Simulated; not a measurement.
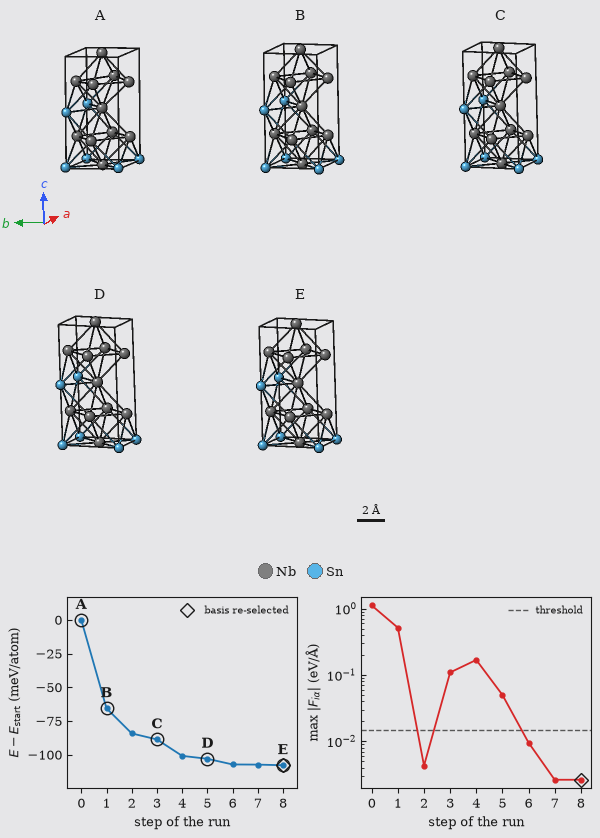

Frames of a relaxation of a crystal of Nb$_{3}$Sn (built on the Cu3Au (L1_2)_221 type) (coarse preliminary run), marked on the history of the run. A ball-and-stick model of the cell of the calculation, seen from a free direction.

The calculation used an electronic-structure code, DFT PBE, scalar-relativistic, plane waves, PAW. (plane-wave cutoff 420 eV; k-point mesh 6 × 6 × 4; occupations gaussian; smearing width 0.1 eV; no spin polarisation; cell and atoms relaxed; force threshold 0.015 eV/Å; at most 120 steps)

Question: What happens along the run?

Answer: The atom that moves furthest relative to the cell is a Nb atom (0.12 Å roughly along [−1 −3 0]). Largest moves by element: Nb 0.12 Å, Sn 0.09 Å. The volume changes by +2.5 %, with a 4.128 → 3.721 Å (−9.9 %), b 4.184 → 4.491 Å (+7.3 %), c 8.515 → 9.000 Å (+5.7 %), α 92.7° → 89.4°, β 91.1° → 90.0°, γ 93.1° → 90.0°. Near-neighbour distances that change, for instance: Nb–Nb 2.785 → 3.195 Å, Nb–Sn 2.823 → 3.195 Å, Nb–Nb 2.884 → 3.194 Å, Nb–Sn 2.898 → 3.195 Å. The space group (tolerance 0.01 Å) goes from P1 (No. 1) to Cmmm (No. 65). The energy falls by 108 meV per atom in 7 accepted moves (8 points after the start). Largest force component: 1.1 eV/Å at the start, 0.0026 eV/Å at the end. The pressure goes from 6.44 to 0.00 GPa. At 1 point the geometry stayed and the basis and grid were re-selected for the new cell (energy shift of 0.5 meV per atom at most each time). Energy changes below include the shifts from bases selected anew. From step 0 to 1: a Nb atom moves most (0.14 Å), volume +5.4 %, energy −65.5 meV per atom. From step 1 to 3: a Nb atom moves most (0.06 Å), volume −3.0 %, energy −23.1 meV per atom. From step 3 to 5: volume −0.6 %, energy −14.3 meV per atom. From step 5 to 8: volume +0.8 %, energy −4.8 meV per atom.

Cost: the PBE cell relaxation behind this (8 atoms in its input) needed 13 min on one thread of Arm Neoverse V1, with a peak memory of 0.74 GiB. Launch command: `dft run input.yaml --threads 1 --pin off --max-ram 2560MiB --backend cpu --events-out ev --progress --plain --runs-dir out`. The host was shared, and the program was a development build.
